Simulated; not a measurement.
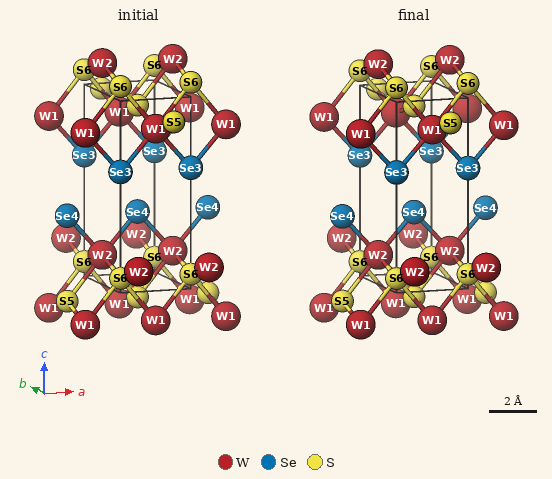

The structure of a crystal of WSeS (built on the AlClO-59 type type) before (left) and after (right) a relaxation, at one scale.

Style: ball-and-stick. Shown: the cell of the calculation, slightly off an axis.

The calculation used an electronic-structure code, DFT, r2SCAN+rVV10, plane waves, PAW. (plane-wave cutoff 500 eV; k-point mesh 8 × 6 × 4; occupations fermi dirac; smearing width 0.03 eV; no spin polarisation; cell and atoms relaxed; force threshold 0.01 eV/Å; at most 120 steps)

Q: Summarise the run.

A: The largest moves relative to the cell, 0.011 Å, are those of Se3 and Se4. Se3 goes along +c. Largest moves by element: Se 0.011 Å, W 0.004 Å, S 0.001 Å. The volume changes by +1.8 %, with a 3.228 → 3.281 Å (+1.7 %), b 4.632 → 4.662 Å (+0.7 %), c 8.400 → 8.352 Å (−0.6 %). Near-neighbour distances that change, for instance: W1–W1 3.228 → 3.281 Å, W1–S5 2.408 → 2.423 Å, W1–S6 2.520 → 2.531 Å. The space group stays Pmmn (No. 59). The energy falls by 21.6 meV per cell of the calculation in 3 accepted moves (5 points after the start). The largest force component goes from 0.23 to 0.003 eV/Å. The pressure goes from 1.62 to 0.00 GPa. The line search rejected the trial step at point 1 of the run, counted from 0. The SCF was repeated once at an unchanged geometry on a basis and grid sized afresh for the cell, which shifted the energy by 0.5 meV per cell of the calculation at most.

Time and hardware: the r2SCAN+rVV10 relaxation behind this (6 atoms in its input) needed 2.3 min of wall time on 2 threads of Arm Neoverse V2, with a peak memory of 0.97 GiB. Launch command: `dft run input.yaml --threads 2 --pin off --max-ram 2211MiB --backend cpu --events-out ev --progress --plain --runs-dir out`. The host was shared, and the program was a development build.
